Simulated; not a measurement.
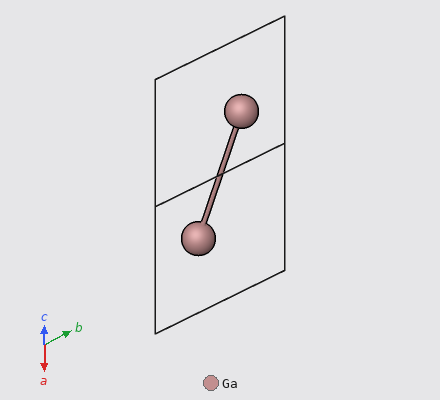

The structure, seen along [101]; the drawing may span several cells.

Given this structure, the end point of a relaxation at fixed volume with the program, DFT r2SCAN, scalar-relativistic, plane waves, PAW; the starting structure was generated, so it need not be a known form of this composition, written in its standard cell:

```yaml
crystal:
  lattice:
    - [3.00643, 0.00000, 0.00000]
    - [-1.50322, 2.60365, 0.00000]
    - [0.00000, 0.00000, 4.86921]
  atoms:
    - { symbol: Ga, position: [0.33333, 0.66667, 0.75000] }
    - { symbol: Ga, position: [0.66667, 0.33333, 0.25000] }
```

### What does the kinematic electron diffraction pattern along [101] look like at 300 kV (B = 0.5 Å²)?

The spots form a centred rectangular net whose two shortest vectors correspond to d = 2.60 Å and 2.30 Å, 63.8° apart. They are 0 1 0 and 1 0 -1. The pattern has symmetry 2mm. A glide plane extinguishes reflections such as 1 -2 -1, 1 1 -1; reflections such as 3 0 -3 are allowed by the space group but vanish because the atoms sit on special positions.

Strongest reflections with d > 0.80 Å, one of each family (|F|² from tabulated Gaussian fits of the electron scattering factors, times a small damping for the curvature of the Ewald sphere):

```
    hkl  d (Å)  I (strongest = 100)
 1 0 -1  2.296                  100
  0 1 0  2.604                   41
2 -1 -2  1.279                   40
 1 2 -1  0.965                   14
  0 3 0  0.868                   14
  0 2 0  1.302                   10
```

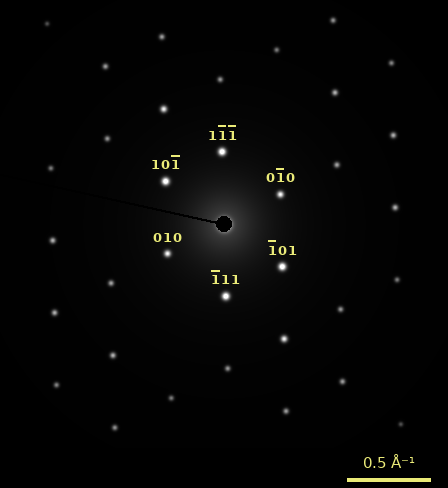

Calculated pattern, seen from the source side with [101] pointing towards the source.

Time and hardware: the r2SCAN fixed-volume relaxation behind this (2 atoms in its input) took 31 s (wall time) on 2 threads (processor not recorded). The program was a development build.
